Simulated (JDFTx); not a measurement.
**Geometry relaxation, with input and output: BiS (part 2 of 2)**

The same run, continued: BiS (Pm-3m, 2 atoms in the cell); Kohn-Sham DFT of a periodic cell, PBE, PseudoDojo-SR-PBE-0.5-standard + PseudoDojo-SR-PBE-0.4.1-standard, no spin polarisation (JDFTx 1.7.0 (patched build)); cutoff 897.98 eV, 7×7×7 k-mesh, fermi-dirac of 0.05 eV. The structure was made by swapping elements on the sites of another compound; it need not be a known phase.

Geometry of the input (Å; fractional positions):
```
4.0029  0.0000  0.0000
0.0000  4.0029  0.0000
0.0000  0.0000  4.0029
Bi 0.5000  0.5000  0.5000
S  0.0000  0.0000  0.0000
```

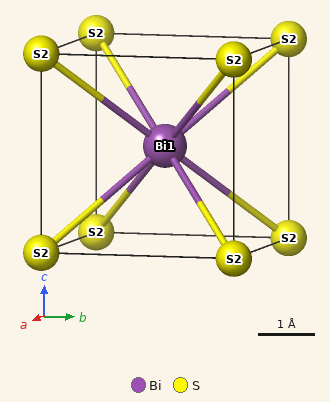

*The geometry at step 3 of the log (ball-and-stick view of the cell of the calculation, seen slightly off an axis; atoms are numbered from 1 in the order of the input).*

What the program printed, continued:
```
-------- Electronic minimization -----------
Will mix electronic density at each iteration.
	FillingsUpdate:  mu: +0.279624176  nElectrons: 21.000000
	FillingsUpdate:  mu: +0.462047083  nElectrons: 21.000000
SCF: Cycle:  0   F: -81.594375790810176   dF: -7.751e-03   |Residual|: 3.493e-02   |deigs|: 8.019e-03
	FillingsUpdate:  mu: +0.460864943  nElectrons: 21.000000
SCF: Cycle:  1   F: -81.597637161311980   dF: -3.261e-03   |Residual|: 9.814e-03   |deigs|: 9.227e-03
	FillingsUpdate:  mu: +0.460207234  nElectrons: 21.000000
SCF: Cycle:  2   F: -81.597781701602585   dF: -1.445e-04   |Residual|: 3.884e-03   |deigs|: 3.423e-03
	FillingsUpdate:  mu: +0.459883193  nElectrons: 21.000000
SCF: Cycle:  3   F: -81.597788490409656   dF: -6.789e-06   |Residual|: 1.283e-03   |deigs|: 8.516e-04
	FillingsUpdate:  mu: +0.459754882  nElectrons: 21.000000
SCF: Cycle:  4   F: -81.597789143127642   dF: -6.527e-07   |Residual|: 1.614e-04   |deigs|: 3.033e-04
	FillingsUpdate:  mu: +0.459760370  nElectrons: 21.000000
SCF: Cycle:  5   F: -81.597789237098567   dF: -9.397e-08   |Residual|: 8.726e-05   |deigs|: 1.283e-04
	FillingsUpdate:  mu: +0.459759873  nElectrons: 21.000000
SCF: Cycle:  6   F: -81.597789251831088   dF: -1.473e-08   |Residual|: 3.754e-05   |deigs|: 7.774e-05
	FillingsUpdate:  mu: +0.459758846  nElectrons: 21.000000
SCF: Cycle:  7   F: -81.597789257784896   dF: -5.954e-09   |Residual|: 7.923e-06   |deigs|: 6.344e-05
	FillingsUpdate:  mu: +0.459759304  nElectrons: 21.000000
SCF: Cycle:  8   F: -81.597789259728302   dF: -1.943e-09   |Residual|: 3.330e-06   |deigs|: 5.504e-05
	FillingsUpdate:  mu: +0.459759286  nElectrons: 21.000000
SCF: Cycle:  9   F: -81.597789260439200   dF: -7.109e-10   |Residual|: 4.636e-06   |deigs|: 1.313e-04
	FillingsUpdate:  mu: +0.459759830  nElectrons: 21.000000
SCF: Cycle: 10   F: -81.597789260695706   dF: -2.565e-10   |Residual|: 5.836e-06   |deigs|: 6.709e-05
SCF: Converged (|Delta E|<1.000000e-09 for 2 iters).

Setting wave functions to eigenvectors of Hamiltonian
# Lattice vectors:
R =
[       6.6672            0            0  ]
[            0       6.6672            0  ]
[            0            0       6.6672  ]
unit cell volume = 296.367

# Strain tensor in Cartesian coordinates:
[    -0.118617            0            0  ]
[            0    -0.118617            0  ]
[            0            0    -0.118617  ]

# Stress tensor in Cartesian coordinates [Eh/a0^3]:
[ -0.000161603            0            0  ]
[            0 -0.000161603            0  ]
[            0            0 -0.000161603  ]

# Ionic positions in lattice coordinates:
ion Bi   0.500000000000000   0.500000000000000   0.500000000000000 1
ion S   0.000000000000000   0.000000000000000   0.000000000000000 1

# Forces in Cartesian coordinates:
force Bi  -0.000000000000000   0.000000000000000  -0.000000000000000 1
force S   0.000000000000000  -0.000000000000000  -0.000000000000000 1

# Energy components:
   Eewald =      -66.3609605406522292
       EH =       15.6482987923016221
     Eloc =      -46.7765472371522080
      Enl =      -13.8527029200263847
      Exc =      -24.8235884968108032
 Exc_core =       11.4525472005488247
       KE =       43.1158094691010874
-------------------------------------
     Etot =      -81.5971437326900855
       TS =        0.0006455280056207
-------------------------------------
        F =      -81.5977892606957056

LatticeMinimize: Iter:   2  F: -81.597789260695706  |grad|_K:  1.097e-02  alpha:  6.877e-01  linmin:  1.000e+00

#--- Lowdin population analysis ---
# oxidation-state Bi +0.528
# oxidation-state S -0.424

-------- Electronic minimization -----------
Will mix electronic density at each iteration.
	FillingsUpdate:  mu: +0.459759830  nElectrons: 21.000000
	FillingsUpdate:  mu: +0.412668110  nElectrons: 21.000000
SCF: Cycle:  0   F: -81.598980342168574   dF: -1.645e-03   |Residual|: 6.369e-03   |deigs|: 4.982e-04
	FillingsUpdate:  mu: +0.412899437  nElectrons: 21.000000
SCF: Cycle:  1   F: -81.599101294563553   dF: -1.210e-04   |Residual|: 1.900e-03   |deigs|: 1.717e-03
	FillingsUpdate:  mu: +0.413027100  nElectrons: 21.000000
SCF: Cycle:  2   F: -81.599105994483551   dF: -4.700e-06   |Residual|: 7.719e-04   |deigs|: 5.502e-04
	FillingsUpdate:  mu: +0.413093797  nElectrons: 21.000000
SCF: Cycle:  3   F: -81.599106424156645   dF: -4.297e-07   |Residual|: 2.581e-04   |deigs|: 1.796e-04
	FillingsUpdate:  mu: +0.413121496  nElectrons: 21.000000
SCF: Cycle:  4   F: -81.599106475587092   dF: -5.143e-08   |Residual|: 7.994e-05   |deigs|: 5.841e-05
	FillingsUpdate:  mu: +0.413124080  nElectrons: 21.000000
SCF: Cycle:  5   F: -81.599106485765930   dF: -1.018e-08   |Residual|: 2.196e-05   |deigs|: 2.140e-05
	FillingsUpdate:  mu: +0.413123718  nElectrons: 21.000000
SCF: Cycle:  6   F: -81.599106488907907   dF: -3.142e-09   |Residual|: 9.377e-06   |deigs|: 1.585e-05
	FillingsUpdate:  mu: +0.413123363  nElectrons: 21.000000
SCF: Cycle:  7   F: -81.599106489585651   dF: -6.777e-10   |Residual|: 1.444e-06   |deigs|: 1.328e-04
	FillingsUpdate:  mu: +0.413123533  nElectrons: 21.000000
SCF: Cycle:  8   F: -81.599106489805166   dF: -2.195e-10   |Residual|: 1.385e-06   |deigs|: 1.128e-04
SCF: Converged (|Delta E|<1.000000e-09 for 2 iters).

Setting wave functions to eigenvectors of Hamiltonian
# Lattice vectors:
R =
[       6.8341            0            0  ]
[            0       6.8341            0  ]
[            0            0       6.8341  ]
unit cell volume = 319.186

# Strain tensor in Cartesian coordinates:
[   -0.0965522            0            0  ]
[            0   -0.0965522            0  ]
[            0            0   -0.0965522  ]

# Stress tensor in Cartesian coordinates [Eh/a0^3]:
[  3.42129e-05            0            0  ]
[            0  3.42129e-05            0  ]
[            0            0  3.42129e-05  ]

# Ionic positions in lattice coordinates:
ion Bi   0.500000000000000   0.500000000000000   0.500000000000000 1
ion S  -0.000000000000000   0.000000000000000   0.000000000000000 1

# Forces in Cartesian coordinates:
force Bi  -0.000000000000000   0.000000000000000  -0.000000000000000 1
force S   0.000000000000000   0.000000000000000   0.000000000000000 1

# Energy components:
   Eewald =      -64.7402576511255603
       EH =       16.3940267476148520
     Eloc =      -49.0822147352408820
      Enl =      -13.8654413804743637
      Exc =      -24.7778601876218723
 Exc_core =       11.4525468500137073
       KE =       43.0205880963440848
-------------------------------------
     Etot =      -81.5986122604900288
       TS =        0.0004942293151324
-------------------------------------
        F =      -81.5991064898051661

LatticeMinimize: Iter:   3  F: -81.599106489805166  |grad|_K:  2.500e-03  alpha:  1.000e+00  linmin:  1.000e+00

#--- Lowdin population analysis ---
# oxidation-state Bi +0.533
# oxidation-state S -0.439

-------- Electronic minimization -----------
Will mix electronic density at each iteration.
	FillingsUpdate:  mu: +0.413123533  nElectrons: 21.000000
	FillingsUpdate:  mu: +0.421539931  nElectrons: 21.000000
SCF: Cycle:  0   F: -81.599181684862018   dF: -6.677e-05   |Residual|: 1.254e-03   |deigs|: 7.004e-05
	FillingsUpdate:  mu: +0.421495677  nElectrons: 21.000000
SCF: Cycle:  1   F: -81.599186320060369   dF: -4.635e-06   |Residual|: 3.844e-04   |deigs|: 3.338e-04
	FillingsUpdate:  mu: +0.421471057  nElectrons: 21.000000
[... 3 further cycles ...]
SCF: Cycle:  5   F: -81.599186595683747   dF: -9.467e-10   |Residual|: 3.097e-06   |deigs|: 4.263e-05
	FillingsUpdate:  mu: +0.421453081  nElectrons: 21.000000
SCF: Cycle:  6   F: -81.599186595897564   dF: -2.138e-10   |Residual|: 1.780e-06   |deigs|: 4.382e-05
SCF: Converged (|Delta E|<1.000000e-09 for 2 iters).

Setting wave functions to eigenvectors of Hamiltonian
# Lattice vectors:
R =
[      6.80302            0            0  ]
[            0      6.80302            0  ]
[            0            0      6.80302  ]
unit cell volume = 314.851

# Strain tensor in Cartesian coordinates:
[    -0.100661            0            0  ]
[            0    -0.100661            0  ]
[            0            0    -0.100661  ]

# Stress tensor in Cartesian coordinates [Eh/a0^3]:
[  2.33511e-06            0            0  ]
[            0  2.33511e-06            0  ]
[            0            0  2.33511e-06  ]

# Ionic positions in lattice coordinates:
ion Bi   0.500000000000000   0.500000000000000   0.500000000000000 1
ion S  -0.000000000000000   0.000000000000000   0.000000000000000 1

# Forces in Cartesian coordinates:
force Bi   0.000000000000000   0.000000000000000   0.000000000000000 1
force S  -0.000000000000000  -0.000000000000000  -0.000000000000000 1

# Energy components:
   Eewald =      -65.0360359799376226
       EH =       16.2560134955690501
     Eloc =      -48.6591579425436507
      Enl =      -13.8630553638741816
      Exc =      -24.7859716446106759
 Exc_core =       11.4525470714130186
       KE =       43.0369957312576901
-------------------------------------
     Etot =      -81.5986646327263827
       TS =        0.0005219631711805
-------------------------------------
        F =      -81.5991865958975637

LatticeMinimize: Iter:   4  F: -81.599186595897564  |grad|_K:  1.683e-04  alpha:  1.000e+00  linmin: -1.000e+00

#--- Lowdin population analysis ---
# oxidation-state Bi +0.532
# oxidation-state S -0.437

-------- Electronic minimization -----------
Will mix electronic density at each iteration.
	FillingsUpdate:  mu: +0.421453081  nElectrons: 21.000000
	FillingsUpdate:  mu: +0.422038470  nElectrons: 21.000000
SCF: Cycle:  0   F: -81.599186918576365   dF: -3.116e-07   |Residual|: 8.274e-05   |deigs|: 2.389e-05
	FillingsUpdate:  mu: +0.422035408  nElectrons: 21.000000
SCF: Cycle:  1   F: -81.599186950270806   dF: -3.169e-08   |Residual|: 2.697e-05   |deigs|: 3.132e-05
	FillingsUpdate:  mu: +0.422033770  nElectrons: 21.000000
SCF: Cycle:  2   F: -81.599186952311953   dF: -2.041e-09   |Residual|: 1.015e-05   |deigs|: 2.108e-05
	FillingsUpdate:  mu: +0.422032999  nElectrons: 21.000000
SCF: Cycle:  3   F: -81.599186952595375   dF: -2.834e-10   |Residual|: 4.529e-06   |deigs|: 1.749e-05
	FillingsUpdate:  mu: +0.422032550  nElectrons: 21.000000
SCF: Cycle:  4   F: -81.599186952661910   dF: -6.654e-11   |Residual|: 1.401e-06   |deigs|: 3.739e-05
SCF: Converged (|Delta E|<1.000000e-09 for 2 iters).

Setting wave functions to eigenvectors of Hamiltonian
# Lattice vectors:
R =
[      6.80088            0            0  ]
[            0      6.80088            0  ]
[            0            0      6.80088  ]
unit cell volume = 314.554

# Strain tensor in Cartesian coordinates:
[    -0.100944            0            0  ]
[            0    -0.100944            0  ]
[            0            0    -0.100944  ]

# Stress tensor in Cartesian coordinates [Eh/a0^3]:
[  7.12389e-08            0            0  ]
[            0  7.12389e-08            0  ]
[            0            0  7.12389e-08  ]

# Ionic positions in lattice coordinates:
ion Bi   0.500000000000000   0.500000000000000   0.500000000000000 1
ion S  -0.000000000000000  -0.000000000000000  -0.000000000000000 1

# Forces in Cartesian coordinates:
force Bi   0.000000000000000   0.000000000000000  -0.000000000000000 1
force S  -0.000000000000000   0.000000000000000  -0.000000000000000 1

# Energy components:
   Eewald =      -65.0565061658677735
       EH =       16.2464972650913992
     Eloc =      -48.6299257185430207
      Enl =      -13.8628922167450419
      Exc =      -24.7865386204377778
 Exc_core =       11.4525470830034042
       KE =       43.0381553739568830
-------------------------------------
     Etot =      -81.5986629995419150
       TS =        0.0005239531199922
-------------------------------------
        F =      -81.5991869526619098

LatticeMinimize: Iter:   5  F: -81.599186952661910  |grad|_K:  5.131e-06  alpha:  1.000e+00  linmin: -1.000e+00

#--- Lowdin population analysis ---
# oxidation-state Bi +0.532
# oxidation-state S -0.437

-------- Electronic minimization -----------
Will mix electronic density at each iteration.
	FillingsUpdate:  mu: +0.422032550  nElectrons: 21.000000
	FillingsUpdate:  mu: +0.422049891  nElectrons: 21.000000
SCF: Cycle:  0   F: -81.599186952660148   dF: -4.039e-11   |Residual|: 8.527e-07   |deigs|: 1.771e-05
	FillingsUpdate:  mu: +0.422049839  nElectrons: 21.000000
SCF: Cycle:  1   F: -81.599186952943526   dF: -2.834e-10   |Residual|: 1.389e-06   |deigs|: 2.286e-05
SCF: Converged (|Delta E|<1.000000e-09 for 2 iters).

Setting wave functions to eigenvectors of Hamiltonian
# Lattice vectors:
R =
[      6.80082            0            0  ]
[            0      6.80082            0  ]
[            0            0      6.80082  ]
unit cell volume = 314.545

# Strain tensor in Cartesian coordinates:
[    -0.100952            0            0  ]
[            0    -0.100952            0  ]
[            0            0    -0.100952  ]

# Stress tensor in Cartesian coordinates [Eh/a0^3]:
[ -4.25466e-08            0            0  ]
[            0 -4.25466e-08            0  ]
[            0            0 -4.25466e-08  ]

# Ionic positions in lattice coordinates:
ion Bi   0.500000000000000   0.500000000000000   0.500000000000000 1
ion S  -0.000000000000000  -0.000000000000000  -0.000000000000000 1

# Forces in Cartesian coordinates:
force Bi   0.000000000000000   0.000000000000000   0.000000000000000 1
force S   0.000000000000000   0.000000000000000   0.000000000000000 1

# Energy components:
   Eewald =      -65.0571134785501926
       EH =       16.2462082601940914
     Eloc =      -48.6290483725486027
      Enl =      -13.8628863524892321
      Exc =      -24.7865541113996137
 Exc_core =       11.4525470833437559
       KE =       43.0381840312010624
-------------------------------------
     Etot =      -81.5986629402487438
       TS =        0.0005240126947789
-------------------------------------
        F =      -81.5991869529435263

LatticeMinimize: Iter:   6  F: -81.599186952943526  |grad|_K:  3.064e-06  alpha:  1.000e+00  linmin:  1.000e+00
LatticeMinimize: Converged (|Delta F|<1.000000e-06 for 2 iters).

#--- Lowdin population analysis ---
# oxidation-state Bi +0.532
# oxidation-state S -0.437

Dumping 'run.eigStats' ...
	eMin: -0.453132 at state 0 ( [ +0.000000 +0.000000 +0.000000 ] spin 0 )
	HOMO: +0.421238 at state 7 ( [ +0.000000 +0.285714 +0.285714 ] spin 0 )
	mu  : +0.422050
	LUMO: +0.423297 at state 14 ( [ +0.142857 +0.285714 +0.428571 ] spin 0 )
	eMax: +0.982304 at state 19 ( [ +0.428571 +0.428571 +0.428571 ] spin 0 )
	HOMO-LUMO gap: +0.002059
	Optical gap  : +0.031390 at state 18 ( [ +0.285714 +0.428571 +0.428571 ] spin 0 )
Done!
```

Trajectory as extended XYZ (Å, eV, eV/Å), 7 frames, from step=0 to step=6:
```
2
Lattice="4.0029 0.0000 0.0000 0.0000 4.0029 0.0000 0.0000 0.0000 4.0029" Properties=species:S:1:pos:R:3:forces:R:3 step=0 energy=-2219.61521
Bi    2.0015    2.0015    2.0015    0.0000   0.0000   0.0000
S     0.0000    0.0000    0.0000    0.0000   0.0000   0.0000
2
Lattice="3.9247 0.0000 0.0000 0.0000 3.9247 0.0000 0.0000 0.0000 3.9247" Properties=species:S:1:pos:R:3:forces:R:3 step=1 energy=-2219.85986
Bi    1.9623    1.9623    1.9623    0.0000   0.0000   0.0000
S     0.0000    0.0000    0.0000    0.0000   0.0000   0.0000
2
Lattice="3.5281 0.0000 0.0000 0.0000 3.5281 0.0000 0.0000 0.0000 3.5281" Properties=species:S:1:pos:R:3:forces:R:3 step=2 energy=-2220.38896
Bi    1.7641    1.7641    1.7641    0.0000   0.0000   0.0000
S     0.0000    0.0000    0.0000    0.0000   0.0000   0.0000
2
Lattice="3.6164 0.0000 0.0000 0.0000 3.6164 0.0000 0.0000 0.0000 3.6164" Properties=species:S:1:pos:R:3:forces:R:3 step=3 energy=-2220.42480
Bi    1.8082    1.8082    1.8082    0.0000   0.0000   0.0000
S     0.0000    0.0000    0.0000    0.0000   0.0000   0.0000
2
Lattice="3.6000 0.0000 0.0000 0.0000 3.6000 0.0000 0.0000 0.0000 3.6000" Properties=species:S:1:pos:R:3:forces:R:3 step=4 energy=-2220.42698
Bi    1.8000    1.8000    1.8000    0.0000   0.0000   0.0000
S     0.0000    0.0000    0.0000    0.0000   0.0000   0.0000
2
Lattice="3.5989 0.0000 0.0000 0.0000 3.5989 0.0000 0.0000 0.0000 3.5989" Properties=species:S:1:pos:R:3:forces:R:3 step=5 energy=-2220.42699
Bi    1.7994    1.7994    1.7994    0.0000   0.0000   0.0000
S     0.0000    0.0000    0.0000    0.0000   0.0000   0.0000
2
Lattice="3.5988 0.0000 0.0000 0.0000 3.5988 0.0000 0.0000 0.0000 3.5988" Properties=species:S:1:pos:R:3:forces:R:3 step=6 energy=-2220.42699
Bi    1.7994    1.7994    1.7994    0.0000   0.0000   0.0000
S     0.0000    0.0000    0.0000    0.0000   0.0000   0.0000
```

Results in brief:

```json
{"quantity": "outcome", "value": "converged"}
{"quantity": "space group (tolerance 0.01 Å)", "value": "Pm-3m (221)"}
{"quantity": "electrons treated", "value": "21"}
{"quantity": "free energy", "value": "−2220.4270 eV"}
{"quantity": "Fermi energy", "value": "11.485 eV"}
{"quantity": "gap on the k-point mesh", "value": "none (metallic)"}
{"quantity": "pressure", "value": "0.00 GPa"}
{"quantity": "final volume", "value": "46.61 Å³"}
{"quantity": "largest force (length of the vector) at the end", "value": "under 0.001 eV/Å"}
{"quantity": "final cell", "value": "a = 3.599 Å, b = 3.599 Å, c = 3.599 Å, α = 90.00°, β = 90.00°, γ = 90.00°"}
{"quantity": "hardware", "value": "1 thread of Arm Neoverse V2, 24 GiB of memory available, shared host"}
```

Notes:

Spin–orbit coupling is left out, which matters for Bi. The cell holds an odd number of electrons but the run has no spin polarisation.
